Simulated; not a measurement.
## Geometry relaxation of ZrGe

- system: ZrGe (2 atoms in the cell)
- method: DFT with PBE, PAW plane waves, no spin polarisation

The structure is a cell in which some sites were substituted by a generator. It belongs to a series of runs on one base structure; here: semilocal partner. Figures and captions count atoms from 1; the log counts them from 0 in places.

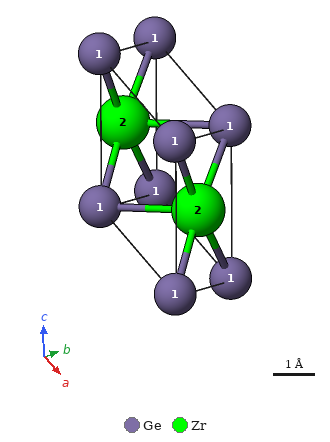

Figure 1. The structure as given in the input (ball-and-stick view of the reduced cell, seen slightly off an axis; atoms are numbered from 1 in the order of the input).

**Summary**

| quantity | value |
| --- | --- |
| outcome | converged |
| space group (tolerance 0.01 Å) | P1 (1) → C2/m (12) |
| electrons treated | 26 |
| free energy | −8480.3067 eV |
| Fermi energy | 13.313 eV |
| pressure | 4.37 GPa |
| final volume | 39.64 Å³ |
| electronic character | metal |
| largest force (length of the vector) at the end | 0.006 eV/Å |
| final cell | a = 3.846 Å, b = 3.845 Å, c = 3.815 Å, α = 60.20°, β = 59.36°, γ = 59.61° |
| hardware | 2 threads of Arm Neoverse N1, 54 GiB of memory available, shared host |
| wall time | 48 s (CPU time 94 s) |
| peak memory | 0.47 GiB |

**Remarks**

Warnings of the run: the SCF threshold is looser than advised for the printed stress.

**Input**
```yaml
crystal:
  lattice:
    - [0.015424, 2.719229, 2.720125]
    - [2.701173, -0.001203, 2.736753]
    - [2.680158, 2.714842, 0.019811]
  atoms:
    - { symbol: Ge, position: [0.01961, 0.988097, 0.005574] }
    - { symbol: Zr, position: [0.531374, 0.493185, 0.543518] }
kpoints:
  mp_grid: { grid: [6, 6, 6], shift: [0.5, 0.0, 0.0] }
magnetization:
  spin_polarized: false
scf:
  occupations: { method: fermi_dirac }
  lower_state_search: "off"
hamiltonian:
  pseudopotentials: { kind: paw }
  xc: pbe
basis:
  ecutwfc: 420
  fft_grid_basis: typed
relax:
  max_steps: 60
  f_tol: 0.03
output:
  forces: true
  stress: true
  eigenvalues: true
  bader: true
  populations: true
  elf: true
  write_potential: true
  volumetric_format: npy
  dos:
    e_range: [-12, 8]
    de: 0.05
    projected: { site_lists: { Ge: [Ge], Zr: [Zr] } }
  write_density: true
checkpoint:
  read: saved_state
```

Launch command:
```bash
dft run input.yaml --threads 2 --pin off --max-ram 4096MiB --backend cpu --events-out ev --progress --plain --runs-dir out
```

**Log**
```
Warning: output.stress: scf.convergence.dr2_threshold = 1e-7 eV (the SCF's general default) is looser than the 2e-10 eV advised for a printed stress (1e-10 eV for each atom of the cell: 2). What an SCF threshold leaves in a stress goes as its square root, and in the free energy as the threshold itself, and one threshold admits the most on a small cell: of the crystals measured, under no hybrid functional and no lock of the moments, on runs that ended without the residual-converged pass, on stresses that held no estimate of that error, the worst erred by over 100 MPa in a component at 1e-7 eV an atom and by under 5 at 1e-10. Every solve of this run answers to scf.convergence.dr2_threshold, and the tensor of one is reported: a single SCF on the reported geometry and on this run's grids (its basis.xc_grid and basis.ecutrho_ratio typed), with scf.convergence.dr2_threshold at 2e-10 eV or tighter, prints it and tightens no other solve. Else set scf.convergence.dr2_threshold to 2e-10 eV or tighter. The threshold is an SCF's pass mark: one that does not reach it within its budget of iterations ends unconverged, or closes short of it on a stop that the run arms, and scf.convergence.dr2_threshold's page says what that costs each kind of run
Warning: checkpoint.read: basis.xc_grid differs: saved 1, current 2 (points along each axis for each point of the dense box; where the key is left out runs that use forces, runs that use the stress, dielectric runs by a finite field, finite-displacement phonons, runs of phonons.displacement_patterns under a GGA or a meta-GGA, phonons by method: dfpt, dielectric runs by the response, runs on support functions, runs on PAW files under a meta-GGA or a hybrid on one, runs at kind: all_electron or under a hybrid on a GGA, runs under a text's formulas of a gradient, and runs on PAW files that evaluate rPW86 or Becke's exchange or LYP's correlation can take a finer level, which can go by the root key accuracy; a number is taken as typed: the saved number, typed, holds this deck to the state's level, where the deck is accepted there); the SCF iterates at this deck's level from the saved density; a trajectory continued from that state goes on on another energy surface; basis.xc_grid: 1, typed and accepted, keeps it on the saved one
Engine: dft, aarch64-unknown-linux-gnu
Pseudopotentials: kind: paw
Pseudopotential: Ge, paw, valence charge 14, recommended cutoff 420 eV (normal), Ge.paw
Pseudopotential: Zr, paw, valence charge 12, recommended cutoff 420 eV (normal), Zr.paw
Functional definition: PBE
  parameter kappa = 0.804
  parameter beta = 0.06672455060314922
  exchange = pbe_x(kappa = kappa, mu = beta*pi^2/3)
  correlation = pbe_c(beta = beta)
Crystal: 2 atoms, lattice volume = 39.641 Å³
Basis set: ecut = 420 eV, 747 PW (Γ), exchange–correlation on 54×54×54 points (8 copies of the dense FFT grid, shifted against one another)
Bands: 17, of which v1, the nominal top of the filled ones, is band 13 counted from 1 (12 counted from 0)
Symmetry: 1 space group operations
Space group: P1 (ITA 1), of the structure as read, at distance tolerance 3.4e-5 Å
k-points: 108 of 216 (time reversal used)
Non-local potential: Ge, projectors of the file, l = 0: 2, l = 1: 2, l = 2: 3, l = 3: 1
Non-local potential: Zr, projectors of the file, l = 0: 3, l = 1: 2, l = 2: 2, l = 3: 2
PAW form: soft (Blöchl's): semilocal exchange-correlation on the pseudo side does not see the compensation charge
PAW one-centre angular grid: Ge, 590 points (default); XC on 64 Gauss nodes
PAW one-centre angular grid: Zr, 590 points (default); XC on 64 Gauss nodes
Initial density: read from a saved state, or passed on in memory by an earlier SCF of this step, an earlier step, the calling program or the single point that the run made first
Initial wavefunctions: pseudopotential atomic-orbital guess
Functional: x = pbe(κ = 0.804, μ = 0.2195149727645171), c = pbe(β = 0.06672455060314922)
iter 1 solved again at ethr=4.84e-7 eV; its pass at ethr=3.10e-3 eV (dr2=1.26e-4 eV) is discarded
SCF iter   1: F=—  HF=-8480.138952 eV  |F-HF|=—  |Δ(HF+E_count)|=         —  Δρ=6.06e-4  dr2=1.14e-4  ethr=4.84e-7  ⟨swp⟩=2.6  Hψ=12066  notcnv=0
preconditioner: auto → Kerker (q_TF=auto, 2.543 Å⁻¹)  [metal: Δε(μ)=0.022 eV  Ē_g=20.716 eV  σ=0.100 eV  W_gap=0.06  n_scr=14 (ndim 8)  ℏωp=28.9 eV  f_vac=0.000  D(μ)=0.72/eV (n_scr^D=0)]
SCF iter   2: F=—  HF=-8480.138984 eV  |F-HF|=—  |Δ(HF+E_count)|=   3.21e-5  Δρ=3.56e-4  dr2=4.31e-5  ethr=4.39e-7  ⟨swp⟩=2.0  Hψ=2787  notcnv=0
SCF iter   3: F=—  HF=-8480.138998 eV  |F-HF|=—  |Δ(HF+E_count)|=   1.40e-5  Δρ=9.88e-5  dr2=4.02e-6  ethr=1.66e-7  ⟨swp⟩=3.0  Hψ=3334  notcnv=0
SCF iter   4: F=—  HF=-8480.138995 eV  |F-HF|=—  |Δ(HF+E_count)|=   2.47e-6  Δρ=3.69e-5  dr2=3.28e-7  ethr=1.55e-8  ⟨swp⟩=2.0  Hψ=2808  notcnv=0
SCF iter   5: F=-8480.138996 eV  HF=-8480.138996 eV  |F-HF|=1.43e-9  |Δ(HF+E_count)|=   2.54e-7  Δρ=5.72e-6  dr2=1.17e-8  ethr=3.85e-10  ⟨swp⟩=7.6  Hψ=10094  notcnv=0
SCF 1 converged in 5 iterations: F = -8480.138996 eV  dr2 = 1.17e-8
  greatest PAW one-centre occupation: 0.998 electrons in one spin orbital (limit 2), on the Ge atom at site 0 (counted from 0), in its partial waves of l = 2
relax step   1: F+E_penalty+E_count = -8480.13899569 eV  Δ(F+E_penalty+E_count) = +0.000e0 eV  max|allowed force component| = 1.236e0 eV/Å  Δτ_max = 0.0000 Å  (5 SCF iters, accepted)
Initial density: handed on by an earlier stage of this run
Initial wavefunctions: those handed on with the density
iter 1 solved again at ethr=1.93e-4 eV; its pass at ethr=3.10e-3 eV (dr2=5.03e-2 eV) is discarded
SCF iter   1: F=—  HF=-8480.229291 eV  |F-HF|=—  |Δ(HF+E_count)|=         —  Δρ=1.39e-2  dr2=5.06e-2  ethr=1.93e-4  ⟨swp⟩=1.0  Hψ=9355  notcnv=0
preconditioner: auto → Kerker (q_TF=auto, 2.543 Å⁻¹)  [metal: Δε(μ)=0.065 eV  Ē_g=20.726 eV  σ=0.100 eV  W_gap=0.16  n_scr=14 (ndim 8)  ℏωp=28.9 eV  f_vac=0.000  D(μ)=0.71/eV (n_scr^D=0)]
SCF iter   2: F=—  HF=-8480.224222 eV  |F-HF|=—  |Δ(HF+E_count)|=   5.07e-3  Δρ=8.26e-3  dr2=2.14e-2  ethr=1.93e-4  ⟨swp⟩=1.0  Hψ=1836  notcnv=0
SCF iter   3: F=—  HF=-8480.220062 eV  |F-HF|=—  |Δ(HF+E_count)|=   4.16e-3  Δρ=9.44e-4  dr2=1.97e-4  ethr=8.22e-5  ⟨swp⟩=2.0  Hψ=2263  notcnv=0
SCF iter   4: F=—  HF=-8480.220069 eV  |F-HF|=—  |Δ(HF+E_count)|=   7.15e-6  Δρ=1.60e-4  dr2=7.35e-6  ethr=3.68e-7  ⟨swp⟩=8.5  Hψ=15174  notcnv=0
SCF iter   5: F=-8480.220066 eV  HF=-8480.220070 eV  |F-HF|=4.66e-6  |Δ(HF+E_count)|=   1.19e-6  Δρ=7.91e-5  dr2=1.67e-6  ethr=2.83e-8  ⟨swp⟩=9.2  Hψ=15248  notcnv=0
SCF 2 converged in 5 iterations: F = -8480.220066 eV  dr2 = 1.67e-6
relax step   2: F+E_penalty+E_count = -8480.22006571 eV  Δ(F+E_penalty+E_count) = -8.107e-2 eV  max|allowed force component| = 9.471e-1 eV/Å  Δτ_max = 0.1571 Å  (5 SCF iters, dr2 threshold 9.56e-5 eV, accepted)
SCF iter   1: F=—  HF=-8480.308244 eV  |F-HF|=—  |Δ(HF+E_count)|=         —  Δρ=5.91e-3  dr2=8.67e-3  ethr=3.35e-4  ⟨swp⟩=4.5  Hψ=6311  notcnv=0
preconditioner: auto → Kerker (q_TF=auto, 2.543 Å⁻¹)  [metal: Δε(μ)=0.053 eV  Ē_g=20.722 eV  σ=0.100 eV  W_gap=0.13  n_scr=14 (ndim 8)  ℏωp=28.9 eV  f_vac=0.000  D(μ)=0.63/eV (n_scr^D=0)]
SCF iter   2: F=—  HF=-8480.307414 eV  |F-HF|=—  |Δ(HF+E_count)|=   8.30e-4  Δρ=3.50e-3  dr2=3.66e-3  ethr=3.33e-5  ⟨swp⟩=1.0  Hψ=2700  notcnv=0
SCF iter   3: F=—  HF=-8480.306717 eV  |F-HF|=—  |Δ(HF+E_count)|=   6.97e-4  Δρ=4.26e-4  dr2=4.79e-5  ethr=1.41e-5  ⟨swp⟩=2.0  Hψ=2258  notcnv=0
SCF iter   4: F=—  HF=-8480.306715 eV  |F-HF|=—  |Δ(HF+E_count)|=   2.29e-6  Δρ=1.63e-4  dr2=6.78e-6  ethr=1.84e-7  ⟨swp⟩=12.0  Hψ=18993  notcnv=0
SCF iter   5: F=-8480.306709 eV  HF=-8480.306709 eV  |F-HF|=6.95e-8  |Δ(HF+E_count)|=   5.81e-6  Δρ=4.70e-5  dr2=6.14e-7  ethr=2.61e-8  ⟨swp⟩=9.1  Hψ=15307  notcnv=0
SCF 3 converged in 5 iterations: F = -8480.306709 eV  dr2 = 6.14e-7
relax step   3: F+E_penalty+E_count = -8480.30670881 eV  Δ(F+E_penalty+E_count) = -8.664e-2 eV  max|allowed force component| = 4.275e-3 eV/Å  Δτ_max = 0.0651 Å  (5 SCF iters, dr2 threshold 5.61e-5 eV, accepted)
iter 1 solved again at ethr=2.36e-9 eV; its pass at ethr=3.10e-3 eV (dr2=6.14e-7 eV) is discarded
SCF iter   1: F=—  HF=-8480.306709 eV  |F-HF|=—  |Δ(HF+E_count)|=         —  Δρ=4.70e-5  dr2=6.14e-7  ethr=2.36e-9  ⟨swp⟩=1.0  Hψ=6264  notcnv=0
preconditioner: auto → Kerker (q_TF=auto, 2.543 Å⁻¹)  [metal: Δε(μ)=0.052 eV  Ē_g=20.723 eV  σ=0.100 eV  W_gap=0.13  n_scr=14 (ndim 8)  ℏωp=28.9 eV  f_vac=0.000  D(μ)=0.63/eV (n_scr^D=0)]
SCF iter   2: F=—  HF=-8480.306709 eV  |F-HF|=—  |Δ(HF+E_count)|=   2.18e-7  Δρ=3.02e-5  dr2=2.79e-7  ethr=2.36e-9  ⟨swp⟩=2.0  Hψ=2376  notcnv=0
SCF iter   3: F=-8480.306709 eV  HF=-8480.306709 eV  |F-HF|=2.21e-8  |Δ(HF+E_count)|=   1.06e-7  Δρ=1.12e-5  dr2=4.21e-8  ethr=3.85e-10  ⟨swp⟩=5.9  Hψ=10955  notcnv=0
SCF 4 converged in 3 iterations: F = -8480.306709 eV  dr2 = 4.21e-8
relax step   4: F+E_penalty+E_count = -8480.30670890 eV  Δ(F+E_penalty+E_count) = -9.330e-8 eV  max|allowed force component| = 4.170e-3 eV/Å  Δτ_max = 0.0000 Å  (3 SCF iters, accepted)
```

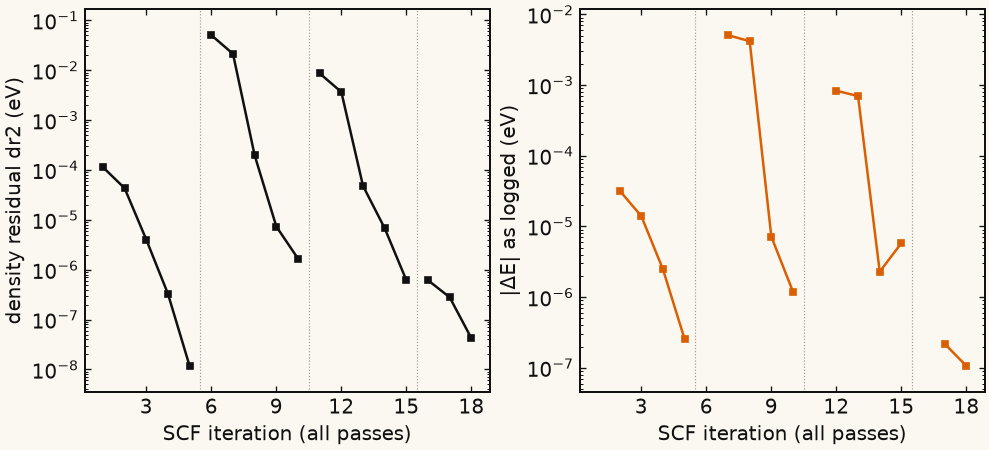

Figure 2. Convergence of the self-consistent field: density residual dr2 and size of the energy change against the SCF iteration. The dotted lines part the SCF passes of the relaxation: geometry steps, rejected trials and re-solves on a re-selected basis. The passes take 5, 5, 5 and 3 iterations.

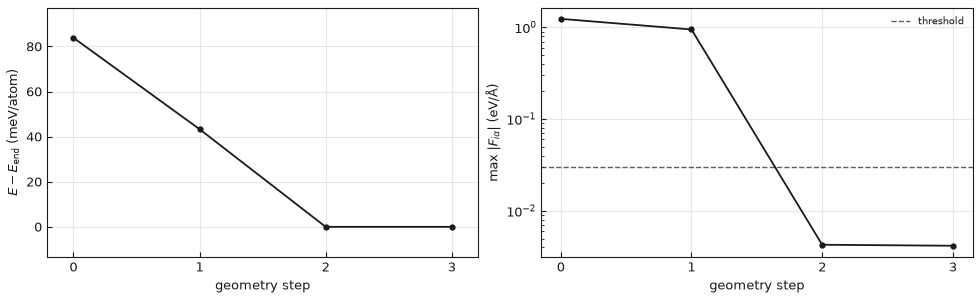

Figure 3. Progress of the relaxation, step by step (the first geometry is step 0 here and step 1 in the log).

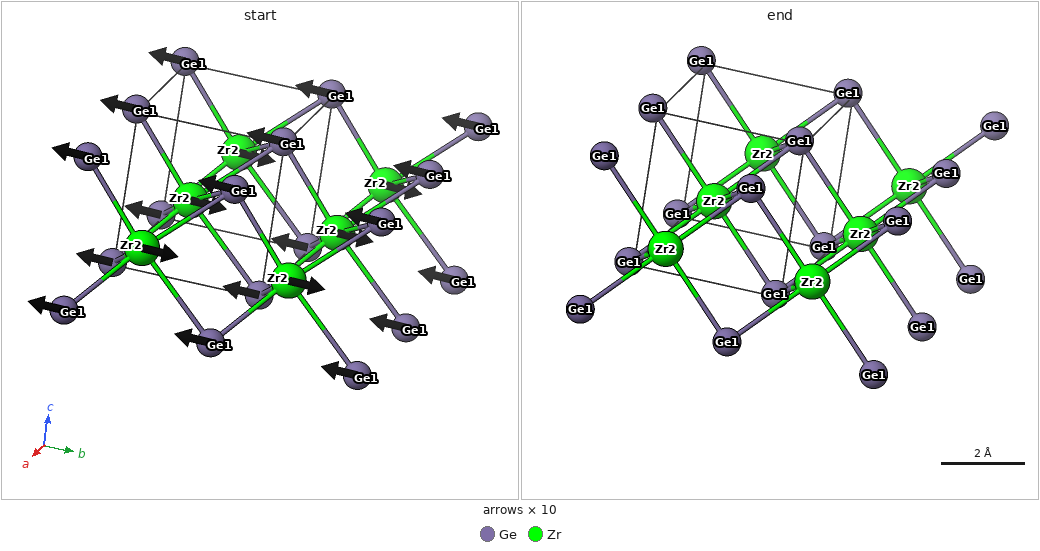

Figure 4. Before (left) and after (right) the relaxation, at one scale (ball-and-stick view of the reduced cell, repeated 2 × 2 × 1, seen slightly off an axis). The black arrows give the displacements, magnified 10 times. The energy falls by 83.9 meV per atom in 3 geometry steps. Largest force component: 1.2 eV/Å at the start, 0.0042 eV/Å at the end. The largest moves, 0.092 Å, are those of Ge1 and Zr2. By element the largest moves are Ge 0.092 Å, Zr 0.092 Å. The cell stays as it was. Among the contacts that change: Ge1–Zr2 2.855 → 2.717 Å. Among the angles that change: Zr2–Ge1–Zr2 172.5° → 180.0°, Ge1–Zr2–Ge1 172.5° → 180.0°, Ge1–Zr2–Ge1 173.9° → 180.0°. The space group (tolerance 0.01 Å) goes from P1 (No. 1) to C2/m (No. 12). (Atoms are counted from 1 in the order of the input.)

```
SCF converged after 3 iterations
Free energy (F): -8480.306709 eV
Harris-Foulkes:  -8480.306709 eV  (|F-HF|=2.21e-8)
Internal energy: -8480.286021 eV  (E = F + TS)
E sigma→0 (E₀):  -8480.296365 eV
Entropy (-TS):   -0.020688 eV (-10.344 meV/atom)
Fermi energy:    13.312518 eV
--- Per-component energies (eV) ---
  E_band       = -182.409593
  E_kinetic    = 446.858239
  E_local      = -2827.579175  (includes V_loc(G=0)·N_el)
  E_nonlocal   = 497.962185
  E_hartree    = 1175.324974
  E_xc         = -239.089200
  E_vxc        = -258.046909  (∫ρ·V_xc dr)
  E_paw        = -4973.231105  (= ΣΔE_a)
  E_vpaw       = -392.258485  (= ΣTr[D̂ρ^β])
  E_aug_tail   = 0.000337  (compensation charges beyond the density's cutoff)
  E_ewald      = -2560.532275
  E_smearing   = -0.020688  (= −TS)
  E_closure    = 0.000000  (closes the sum)
  Σ components = -8480.306709   (vs F -8480.306709, Δ=0.00e0)
--- Forces (eV/Å), atoms counted from 1 ---
  atom   1  Ge    -0.00414286    -0.00402014    -0.00199743
  atom   2  Zr     0.00419644     0.00407499     0.00202794
  max |Σ_I F_I| component: 5.48e-5 eV/Å
--- Stress (GPa, compression-positive) ---
        6.598224       0.687381       0.357331
        0.687380       3.325723      -0.591060
        0.357331      -0.591060       3.198702
  P = ⅓ Tr σ = 4.3742 GPa (43.742 kbar)
--- Band table (eV; the first three rows and the last of 108) ---
  k-point 0: bands = ["-35.6573", "-13.6640", "-13.6514", "-13.6431", "-10.5084", "-10.5054", "-10.4726", "-10.4661", "-10.4642", "3.0633", "13.1303", "13.3412", "13.4343", "13.8814", "13.9266", "15.6174", "16.4156"]
  k-point 1: bands = ["-35.6546", "-13.6959", "-13.6624", "-13.6564", "-10.5065", "-10.4902", "-10.4710", "-10.4652", "-10.4615", "3.3552", "12.2074", "12.7544", "13.0097", "13.6061", "14.3358", "15.9580", "16.7845"]
  k-point 2: bands = ["-35.6465", "-13.7945", "-13.6981", "-13.6893", "-10.4775", "-10.4702", "-10.4627", "-10.4567", "-10.4563", "4.4235", "10.1646", "11.4905", "11.7990", "14.4660", "15.1167", "15.9306", "19.1116"]
  k-point 107: bands = ["-35.6402", "-13.8509", "-13.7271", "-13.7143", "-10.4713", "-10.4628", "-10.4615", "-10.4527", "-10.4472", "5.4696", "8.8750", "10.9837", "11.2848", "15.4687", "15.6105", "16.3770", "18.8960"]
--- Relaxed structure (4 steps of the walk, 4 accepted, 0 SCFs on fresh bases) ---
  F+E_penalty+E_count = -8480.30670890 eV   max|allowed force component| = 4.170e-3 eV/Å
  atoms:
    - { symbol: Ge, position: [0.02551533125972577, 0.9906550324106583, 0.02460079618605515] }
    - { symbol: Zr, position: [0.5254686687402741, 0.49062696758934154, 0.524491203813945] }
--- Löwdin populations: 2 sites ---
  site symbol       q [e]
     0     Ge     14.4007
     1     Zr     11.5547
  spilling = 0.001717 (of n_electrons = 26.000000)
--- Bader charges: 2 sites ---
  site symbol  charge [e]  shift [e]
     0     Ge     -1.3945     0.0001
     1     Zr      1.3945     0.0001
  estimated error of the sums over rays = 5.7e-4 e
```

**Trajectory as extended XYZ (Å, eV, eV/Å), 4 frames, from step=1 to step=4**
```
2
Lattice="0.0154 2.7192 2.7201 2.7012 -0.0012 2.7368 2.6802 2.7148 0.0198" Properties=species:S:1:pos:R:3:forces:R:3 step=1 energy=-8480.13900
Ge    2.6843    0.0673    2.7576    1.2288   1.2365   0.4239
Zr    2.7971    2.9199    2.8059   -1.2287  -1.2365  -0.4239
2
Lattice="0.0154 2.7192 2.7201 2.7012 -0.0012 2.7368 2.6802 2.7148 0.0198" Properties=species:S:1:pos:R:3:forces:R:3 step=2 energy=-8480.22007
Ge    2.7855    0.1786    2.8026   -0.9472  -0.8118  -0.4088
Zr    2.6958    2.8085    2.7609    0.9471   0.8117   0.4087
2
Lattice="0.0154 2.7192 2.7201 2.7012 -0.0012 2.7368 2.6802 2.7148 0.0198" Properties=species:S:1:pos:R:3:forces:R:3 step=3 energy=-8480.30671
Ge    2.7423    0.1350    2.7811   -0.0042  -0.0041  -0.0020
Zr    2.7391    2.8522    2.7825    0.0044   0.0043   0.0021
2
Lattice="0.0154 2.7192 2.7201 2.7012 -0.0012 2.7368 2.6802 2.7148 0.0198" Properties=species:S:1:pos:R:3:forces:R:3 step=4 energy=-8480.30671
Ge    2.7423    0.1350    2.7811   -0.0041  -0.0040  -0.0020
Zr    2.7391    2.8522    2.7825    0.0042   0.0041   0.0020
```

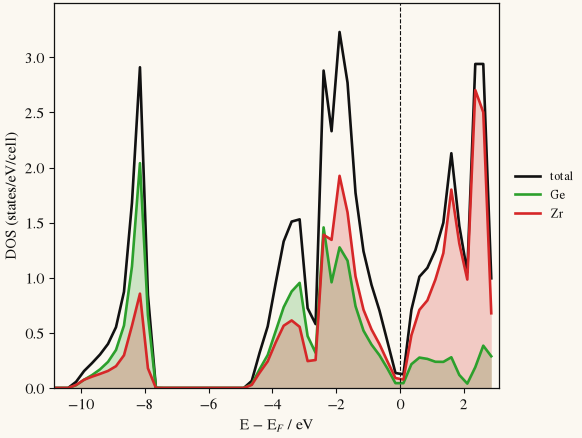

Figure 5. Density of states (projected on Löwdin-orthogonalised atomic shells), with energies from the Fermi level. There are states at the Fermi level: a metal at this level of theory.

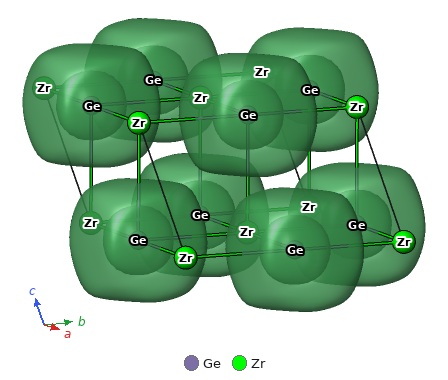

Figure 6. Isosurface of the ELF at 0.4 (green), seen slightly off an axis. Core shells and regions of very low density are left out. Sticks mark near contacts. The outline is the cell set on symmetry axes. Profiles from the grid: Zr–Ge (2.68 Å): the ELF is about 0.35 at the midpoint. The fields are those of the smooth PAW valence density.

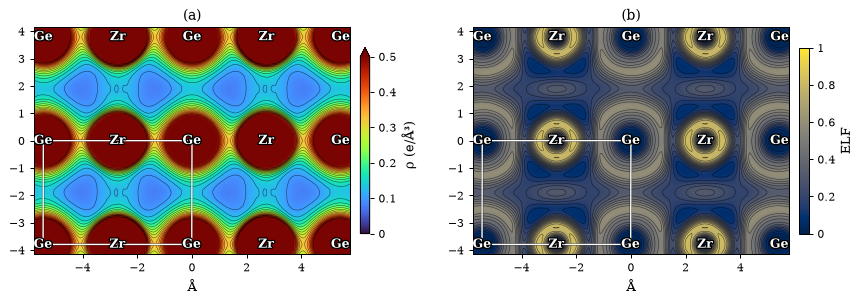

Figure 7. (a) valence electron density; (b) electron localisation function on the (100) plane of the conventional cell. The plane passes through Ge and Zr nuclei. Away from the nuclei the density in this plane falls to 0.08 e/Å³ at its lowest. The strong features right at Zr lie inside the PAW spheres (semicore, d or f shells) and say nothing about bonding.
